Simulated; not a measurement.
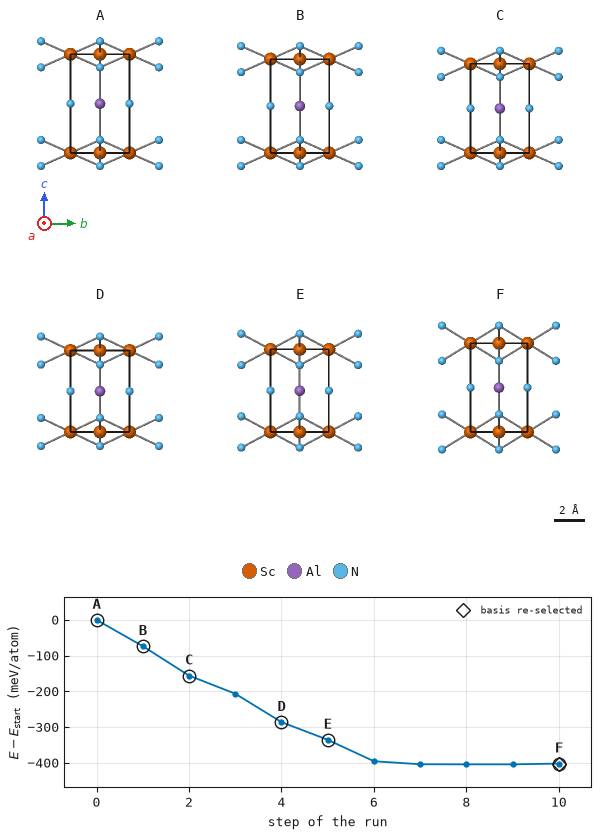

Frames of a relaxation of crystalline Sc₂AlN₃ (a generated structure, set up in P4/mmm) (coarse preliminary run), marked on the history of the run. A ball-and-stick model of the cell of the calculation, seen along the a axis.

Computed with DFT PBE, scalar-relativistic, plane waves, PAW.

Input file:
```yaml
crystal:
  lattice:
    - [3.93925602, 0.0, 0.0]
    - [0.0, 3.93925602, 0.0]
    - [0.0, 0.0, 6.58997679]
  atoms:
    - { symbol: Sc, position: [0.0, 0.5, 0.0] }
    - { symbol: Sc, position: [0.5, 0.0, 0.0] }
    - { symbol: Al, position: [0.5, 0.5, 0.5] }
    - { symbol: "N", position: [0.5, 0.5, 0.13211566] }
    - { symbol: "N", position: [0.5, 0.5, 0.86788434] }
    - { symbol: "N", position: [0.0, 0.0, 0.5] }
basis:
  ecutwfc: 420
kpoints:
  mp_grid: { grid: [4, 4, 4] }
hamiltonian:
  xc: pbe
scf:
  occupations: { method: gaussian, width: 0.1 }
  lower_state_search: "off"
output:
  forces: true
  stress: true
  eigenvalues: true
relax:
  adjacent_minimum: "off"
  f_tol: 0.04
  max_steps: 70
  cell: { stress_tol: 0.4 }
```

Launched with:
```bash
dft run input.yaml --threads 1 --pin off --max-ram 2560MiB --backend cpu --events-out ev --progress --plain --runs-dir out
```

Describe the path.

Answer. After 9 accepted moves (10 points after the start) the energy has fallen by 402 meV per atom. Largest force component: 0.72 eV/Å at the start, 0.00018 eV/Å at the end. The pressure goes from −4.23 to −0.29 GPa. The SCF was repeated once at an unchanged geometry on a basis and grid sized afresh for the cell, which shifted the energy by 2.1 meV per atom at most. The largest moves relative to the cell, 0.39 Å, are those of N4 and N5. N5 goes along −c. Al and Sc stay in place. The drawn cell changes as follows: a = b 3.939 → 3.806 Å (−3.4 %), c 6.590 → 5.926 Å (−10.1 %); the volume changes by −16.1 %. Near-neighbour distances that change, for instance: Al3–N4 2.424 → 1.789 Å, N4–N5 1.741 → 2.348 Å, Sc1–Sc2 2.785 → 2.691 Å, Sc1–N4 2.153 → 2.236 Å. Bond angles that change, for instance: N4–Sc1–N4 132.3° → 116.7°, Sc1–N4–Sc1 132.3° → 116.7°, Sc1–N4–Sc2 80.6° → 74.0°. The space group stays P4/mmm (No. 123). Cost: 36 s on 1 thread of Arm Neoverse V2, on a shared host, peak memory 0.37 GiB. Energy changes below include the shifts from bases selected anew. From step 0 to 1: N atoms move most (0.04 Å), volume −5.4 %, energy −73.6 meV per atom. From step 1 to 2: N atoms move most (0.05 Å), volume −5.1 %, energy −82.3 meV per atom. From step 2 to 4: N atoms move most (0.14 Å), volume −8.0 %, energy −130 meV per atom. From step 4 to 5: N atoms move most (0.09 Å), volume −0.6 %, energy −49.6 meV per atom. From step 5 to 10: N atoms move most (0.05 Å), volume +2.2 %, energy −66.6 meV per atom.

```json
{"step": "0", "E − E(0), meV/atom": "0.00", "largest force component, eV/Å": "0.7235", "pressure, GPa": "-4.23", "volume, Å³/atom": "17.044", "note": ""}
{"step": "1", "E − E(0), meV/atom": "-73.57", "largest force component, eV/Å": "1.4318", "pressure, GPa": "-3.33", "volume, Å³/atom": "16.119", "note": ""}
{"step": "2", "E − E(0), meV/atom": "-155.84", "largest force component, eV/Å": "1.9307", "pressure, GPa": "-2.44", "volume, Å³/atom": "15.299", "note": ""}
{"step": "3", "E − E(0), meV/atom": "-206.58", "largest force component, eV/Å": "2.1436", "pressure, GPa": "-1.52", "volume, Å³/atom": "14.876", "note": ""}
{"step": "4", "E − E(0), meV/atom": "-285.97", "largest force component, eV/Å": "1.5834", "pressure, GPa": "3.87", "volume, Å³/atom": "14.075", "note": ""}
{"step": "5", "E − E(0), meV/atom": "-335.55", "largest force component, eV/Å": "0.0080", "pressure, GPa": "5.86", "volume, Å³/atom": "13.995", "note": ""}
{"step": "6", "E − E(0), meV/atom": "-395.52", "largest force component, eV/Å": "0.9964", "pressure, GPa": "0.46", "volume, Å³/atom": "14.399", "note": ""}
{"step": "7", "E − E(0), meV/atom": "-403.98", "largest force component, eV/Å": "0.1929", "pressure, GPa": "-0.01", "volume, Å³/atom": "14.313", "note": ""}
{"step": "8", "E − E(0), meV/atom": "-404.23", "largest force component, eV/Å": "0.0507", "pressure, GPa": "0.05", "volume, Å³/atom": "14.294", "note": ""}
{"step": "9", "E − E(0), meV/atom": "-404.23", "largest force component, eV/Å": "0.0005", "pressure, GPa": "-0.01", "volume, Å³/atom": "14.304", "note": ""}
{"step": "10", "E − E(0), meV/atom": "-402.12", "largest force component, eV/Å": "0.0002", "pressure, GPa": "-0.29", "volume, Å³/atom": "14.304", "note": "same geometry, new basis"}
```

Limits of the set-up: the k-point mesh may be coarse for a cell with partly filled bands.
